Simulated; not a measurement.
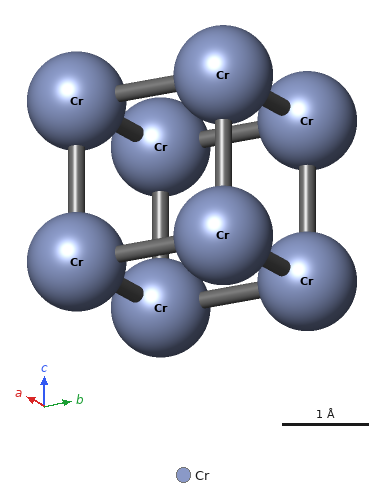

**Figure 1.** The structure as given in the input (ball-and-stick view of the cell of the calculation, seen at an oblique angle). Near neighbours in the crystal (not all of them lie inside the picture): Cr has 6 Cr at 1.97 Å.

Single-point calculation, with input and output: Cr

System: Cr (1 atom in the cell).
Method: DFT, PBE, plane waves, PAW, spin-polarised.

## Output
```
Warning: basis.ecutwfc = 200 eV is below the records' recommended 420 eV, and the density's cutoff is lower with it unless basis.ecutrho_ratio is high enough to keep the records' density cutoff: compare with a run at a higher cutoff
Engine: dft, x86_64-unknown-linux-gnu
Pseudopotentials: kind: paw
Pseudopotential: Cr, paw, valence charge 14, recommended cutoff 420 eV (normal), Cr.paw
Functional definition: PBE
  parameter kappa = 0.804
  parameter beta = 0.06672455060314922
  exchange = pbe_x(kappa = kappa, mu = beta*pi^2/3)
  correlation = pbe_c(beta = beta)
Crystal: 1 atoms, lattice volume = 7.694 Å³
Basis set: ecut = 200 eV, 57 PW (Γ), exchange–correlation on 20×20×20 points (8 copies of the dense FFT grid, shifted against one another)
Bands: 12, of which v1, the nominal top of the filled ones, is band 7 counted from 1 (6 counted from 0)
Symmetry: 48 space group operations
Space group: Pm-3m (ITA 221), of the structure as read, at distance tolerance 2.0e-5 Å
Magnetic group: BNS 221.92 (UNI 1594), of the structure as read, at distance tolerance 2.0e-5 Å
k-points: 165 of 4096
Non-local potential: Cr, projectors of the file, l = 0: 3, l = 1: 2, l = 2: 3, l = 3: 1
PAW form: soft (Blöchl's): semilocal exchange-correlation on the pseudo side does not see the compensation charge
PAW one-centre angular grid: Cr, 590 points (default); XC on 64 Gauss nodes
Initial density: superposition of atomic densities (chi_scale 0.1, normalization cell)
Starting moments: Σ|m| = 2 μB on 1 of 1 site
Initial wavefunctions: pseudopotential atomic-orbital guess
Functional: x = pbe(κ = 0.804, μ = 0.2195149727645171), c = pbe(β = 0.06672455060314922)
SCF iter   1: F=—  HF=-3368.068133 eV  |F-HF|=—  |Δ(HF+E_count)|=         —  Δρ=3.40e-1 (↑1.21e-1 ↓3.40e-1)  dr2=5.71e0  dr2_m=2.55e0  M=-0.204 μB ∫|m|=0.204 μB  β_m=0.30  ethr=3.10e-3  ⟨swp⟩=3.7  Hψ=17726  notcnv=0
Mixer restart at iter 1: flushing history
preconditioner: auto → none  [metal: Δε(μ)=0.014 eV  Ē_g=14.581 eV  σ=0.050 eV  W_gap=0.07  n_scr=0 (ndim 8)  ℏωp=32.8 eV  f_vac=0.000  D(μ)=0.68/eV (n_scr^D=6)]
SCF iter   2: F=—  HF=-3364.392962 eV  |F-HF|=—  |Δ(HF+E_count)|=    3.68e0  Δρ=1.65e-1 (↑1.04e-1 ↓1.65e-1)  dr2=3.22e-1  dr2_m=1.21e0  M=-0.199 μB ∫|m|=0.199 μB  β_m=0.41  ethr=3.10e-3  ⟨swp⟩=2.1  Hψ=10366  notcnv=0  defer=186
SCF iter   3: F=—  HF=-3365.616319 eV  |F-HF|=—  |Δ(HF+E_count)|=    1.22e0  Δρ=7.93e-2 (↑7.93e-2 ↓4.96e-2)  dr2=1.05e-1  dr2_m=2.76e-1  M=-0.128 μB ∫|m|=0.128 μB  β_m=0.71  ethr=2.30e-3  ⟨swp⟩=2.6  Hψ=9265  notcnv=0  defer=175
SCF iter   4: F=—  HF=-3366.308648 eV  |F-HF|=—  |Δ(HF+E_count)|=   6.92e-1  Δρ=4.87e-3 (↑2.56e-3 ↓4.87e-3)  dr2=7.95e-4  dr2_m=5.61e-4  M=-0.009 μB ∫|m|=0.009 μB  β_m=0.77  ethr=7.52e-4  ⟨swp⟩=2.1  Hψ=6807  notcnv=0  defer=168
SCF iter   5: F=—  HF=-3366.309314 eV  |F-HF|=—  |Δ(HF+E_count)|=   6.66e-4  Δρ=1.02e-3 (↑6.59e-4 ↓1.02e-3)  dr2=3.23e-5  dr2_m=2.90e-5  M=-0.002 μB ∫|m|=0.002 μB  β_m=0.89  ethr=5.68e-6  ⟨swp⟩=1.7  Hψ=6275  notcnv=0  defer=165
SCF iter   6: F=—  HF=-3366.309475 eV  |F-HF|=—  |Δ(HF+E_count)|=   1.61e-4  Δρ=1.37e-4 (↑1.37e-4 ↓9.12e-5)  dr2=2.88e-6  dr2_m=9.67e-8  M=-0.000 μB ∫|m|=0.000 μB  β_m=0.94  ethr=2.31e-7  ⟨swp⟩=1.6  Hψ=4514  notcnv=0  defer=165
SCF iter   7: F=—  HF=-3366.309476 eV  |F-HF|=—  |Δ(HF+E_count)|=   5.17e-7  Δρ=2.43e-5 (↑1.79e-5 ↓2.43e-5)  dr2=5.94e-9  dr2_m=3.03e-8  M=-0.000 μB ∫|m|=0.000 μB  β_m=0.96  ethr=2.06e-8  ⟨swp⟩=2.3  Hψ=5223  notcnv=0  defer=165
SCF iter   8: F=—  HF=-3366.309476 eV  |F-HF|=—  |Δ(HF+E_count)|=   6.78e-9  Δρ=3.44e-6 (↑4.21e-7 ↓3.44e-6)  dr2=4.88e-10  dr2_m=2.38e-10  M=-0.000 μB ∫|m|=0.000 μB  β_m=0.98  ethr=4.24e-11  ⟨swp⟩=2.2  Hψ=5216  notcnv=0  defer=165
SCF iter   9: F=—  HF=-3366.309476 eV  |F-HF|=—  |Δ(HF+E_count)|=  1.72e-10  Δρ=8.61e-7 (↑5.34e-7 ↓8.61e-7)  dr2=1.61e-11  dr2_m=3.07e-11  M=-0.000 μB ∫|m|=0.000 μB  β_m=0.98  ethr=3.48e-12  ⟨swp⟩=1.8  Hψ=4962  notcnv=0  defer=165
SCF iter  10: F=-3366.309476 eV  HF=-3366.309476 eV  |F-HF|=4.55e-13  |Δ(HF+E_count)|=  1.09e-11  Δρ=8.05e-8 (↑6.38e-8 ↓8.05e-8)  dr2=3.37e-14  dr2_m=3.51e-13  M=-0.000 μB ∫|m|=0.000 μB  ethr=1.00e-12  ⟨swp⟩=4.7  Hψ=14718  notcnv=0
SCF 1 converged in 10 iterations: F = -3366.309476 eV  dr2 = 3.37e-14
  greatest PAW one-centre occupation: 1.033 electrons in one spin orbital (limit 2), on the Cr atom at site 0 (counted from 0), in its partial waves of l = 1
```

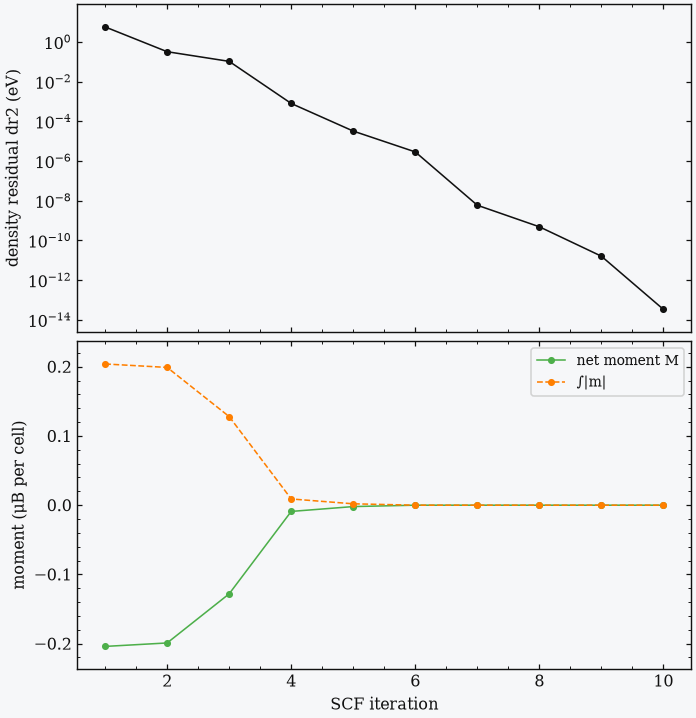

**Figure 2.** Convergence of the self-consistent field: density residual dr2 and magnetic moment against the SCF iteration. The residual falls at every step. The net moment goes from −0.2 to 0.0 μB per cell, and ∫|m| falls to zero.

```
WARN: the starting moments were not kept: the SCF closed with an absolute magnetisation of 3.9e-7 μB, where they sum to 2 μB in size (1 site). That is at most 0.1 of that sum. Measured as dr2_m measures the in/out step, that magnetisation stands 1.8e-13 eV from none, at or under the dr2_threshold of 1.0e-7 eV: it is no larger than a step whose dr2_m would equal this threshold. The system may hold no moment; this SCF shows only that its start led to no more than that. To try another start: raise the starting moments (crystal.atoms[].spin, magnetization.per_species, magnetization.initial_magnetization, or on a non-collinear deck that types none of these the spinor_matrix: blocks that start its atoms; where the total moment is fixed, keep their sum and leave initial_magnetization as it is; typed ones take the place of any that the run laid by itself, positive ones on a crystal's lanthanoids without a Hubbard term where scf.initial_density.shell_occupations: [] is typed) or, if the notice of its spin-set hold's release reads "site moments contracting" or "site moments show no strong build", lengthen the hold (scf.mixing.spin_hold: { on: { confirm: 4 } }). Each may lead to a state that holds a moment. A second SCF, from the converged charge density, with the starting moments and any scf.initial_density.shell_occupations laid on it anew, would have followed, and was not run: the deck does not ask for one (magnetization.retry_lost_moments is false, the default). To let it run, set magnetization.retry_lost_moments: true and run the deck again, where that key's refused combinations let it; where memory then withholds it, that run's warning says so.
SCF converged after 10 iterations
Magnetization: -0.0000 μB (7.0000 up, 7.0000 down)
Absolute magnetization: 0.0000 μB (∫|ρ↑−ρ↓|, with the PAW one-centre terms)
Spin contamination: 0.0000 ħ² per cell (⟨S²⟩ above its minimum at these occupations)
Per-site moments (μB) at R_I (Å): [(-3.4460029498801783e-7, 0.8143416272475)]
Free energy (F): -3366.309476 eV
Harris-Foulkes:  -3366.309476 eV  (|F-HF|=4.55e-13)
Internal energy: -3366.301369 eV  (E = F + TS)
E sigma→0 (E₀):  -3366.305422 eV
Entropy (-TS):   -0.008107 eV (-8.107 meV/atom)
Fermi energy:    30.229078 eV
--- Per-component energies (eV) ---
  E_band       = -17.791627
  E_kinetic    = 380.468202
  E_local      = -884.600168  (includes V_loc(G=0)·N_el)
  E_nonlocal   = 96.994007
  E_hartree    = 432.383056
  E_xc         = -146.156277
  E_vxc        = -187.061859  (∫ρ·V_xc dr)
  E_paw        = -1217.249634  (= ΣΔE_a)
  E_vpaw       = -288.367336  (= ΣTr[D̂ρ^β])
  E_aug_tail   = 0.009414  (compensation charges beyond the density's cutoff)
  E_ewald      = -2028.149969
  E_smearing   = -0.008107  (= −TS)
  E_closure    = 0.000000  (closes the sum)
  Σ components = -3366.309476   (vs F -3366.309476, Δ=0.00e0)
--- Forces (eV/Å), atoms counted from 1 ---
  atom   1  Cr     0.00000000     0.00000000     0.00000000
  max |Σ_I F_I| component: 2.05e-32 eV/Å
--- Stress (GPa, compression-positive) ---
      308.560282       0.000000       0.000000
        0.000000     308.560282       0.000000
        0.000000       0.000000     308.560282
  P = ⅓ Tr σ = 308.5603 GPa (3085.603 kbar)
--- Band table (eV; the first three rows and the last of 330) ---
  k-point 0 ↑: bands = ["-44.8831", "-13.4636", "-13.4636", "-13.4636", "21.6535", "23.2350", "23.2350", "34.8594", "34.8594", "34.8594", "58.3868", "58.3868"]
  k-point 1 ↑: bands = ["-44.7234", "-13.4055", "-13.4055", "-13.2417", "21.8542", "23.3167", "24.1254", "34.8922", "35.2597", "35.2597", "57.0249", "58.8756"]
  k-point 2 ↑: bands = ["-44.5735", "-13.6621", "-13.1937", "-13.1937", "22.3699", "23.8980", "24.8503", "34.9889", "35.2987", "35.2987", "54.4437", "60.1585"]
  k-point 164 ↓: bands = ["-42.8426", "-16.0864", "-16.0864", "-16.0864", "23.3754", "23.3754", "23.3754", "37.9054", "37.9054", "41.7129", "55.7753", "55.7753"]
--- Löwdin populations: 1 site ---
  site symbol       q [e]    m [muB]
     0     Cr     13.9642    -0.0000
  spilling = 0.002560 (of n_electrons = 14.000000)
```

## File populations.tsv
```
# site	symbol	l	j	q_up	q_dn
# orbitals = lowdin
# n_electrons = 14.000000
# spilling = 0.002560
0	Cr	0_3S	-	0.981957	0.981957
0	Cr	0_4S	-	0.210479	0.210479
0	Cr	1_3P	-	2.968123	2.968123
0	Cr	2_3D	-	2.821520	2.821521
```

## File rho_z.tsv
```
# z_ang	rho[e/angstrom^3]	rho_spin[e/angstrom^3]
# format = dft-planar-average/11
# lattice	1.974161521	0.000000000	0.000000000
# lattice	0.000000000	1.974161521	0.000000000
# lattice	0.000000000	0.000000000	1.974161521
# sites	1
# site	24	0.000000000	0.000000000	0.000000000
0.000000	3.977686e0	-1.893556e-7
0.197416	3.309714e0	-1.703846e-7
0.394832	1.992448e0	-1.130118e-7
0.592248	1.005976e0	-2.678163e-8
0.789665	5.677518e-1	4.992224e-8
0.987081	4.667058e-1	7.879788e-8
1.184497	5.677518e-1	4.992224e-8
1.381913	1.005976e0	-2.678163e-8
1.579329	1.992448e0	-1.130118e-7
1.776745	3.309714e0	-1.703846e-7
```

## File v_z.tsv
```
# z_ang	v_es[eV]	v_tot_up[eV]	v_tot_dn[eV]
# format = dft-planar-average/11
# xc	pbe
# density_cutoff_ev	800
# datasets	Cr=:simpson_from_first_knot:soft
# lattice	1.974161521	0.000000000	0.000000000
# lattice	0.000000000	1.974161521	0.000000000
# lattice	0.000000000	0.000000000	1.974161521
# sites	1
# site	24	0.000000000	0.000000000	0.000000000
0.000000	5.175636e0	-1.365281e1	-1.365281e1
0.197416	6.318696e0	-1.173284e1	-1.173284e1
0.394832	9.976133e0	-6.313063e0	-6.313063e0
0.592248	1.582126e1	1.587469e0	1.587469e0
0.789665	2.177069e1	9.056817e0	9.056818e0
0.987081	2.443455e1	1.217064e1	1.217065e1
1.184497	2.177069e1	9.056817e0	9.056818e0
1.381913	1.582126e1	1.587469e0	1.587469e0
1.579329	9.976133e0	-6.313063e0	-6.313063e0
1.776745	6.318696e0	-1.173284e1	-1.173284e1
```

This output came from the following input.

## Input
```yaml
crystal:
  lattice:
    - [1.9741615206, 0.0, 0.0]
    - [0.0, 1.9741615206, 0.0]
    - [0.0, 0.0, 1.9741615206]
  atoms:
    - { symbol: Cr, position: [0.0, 0.0, 0.0], spin: -2.0 }
magnetization:
  spin_polarized: true
kpoints:
  mp_grid: { grid: [16, 16, 16] }
scf:
  occupations: { method: fermi_dirac, width: 0.05 }
hamiltonian:
  xc: pbe
  pseudopotentials: { kind: paw }
output:
  forces: true
  stress: true
  eigenvalues: true
  populations: true
  write_density: true
  write_potential: true
  elf: true
  volumetric_format: npy
basis:
  ecutwfc: "200 eV"
```

Launch command:
```bash
dft run input.yaml --threads 1 --pin off --max-ram 3072MiB --backend cpu --events-out ev --progress --plain --runs-dir out
```

## Key numbers

| quantity | value |
| --- | --- |
| outcome | converged |
| space group (tolerance 0.01 Å) | Pm-3m (221) |
| electrons treated | 14 |
| free energy | −3366.3095 eV |
| Fermi energy | 30.229 eV |
| net moment of the cell | 0.00 μB |
| integrated absolute moment | 0.00 μB |
| pressure | 308.56 GPa |
| largest force (length of the vector) | under 0.001 eV/Å |
| hardware | 1 thread of Intel Xeon (Granite Rapids), 64 GiB of memory available, shared host |
| wall time | 1.7 s |
| peak memory | 0.35 GiB |

Settings noted for this run: magnetization = {"spin_polarized": true}, hamiltonian.xc = "pbe", basis.ecutwfc = "200 eV". These settings are looser than, or depart from, a standard set-up, so the numbers are not reference values for this system. Warnings of the run: the cutoff is below the recommended one; starting moments were lost or changed.
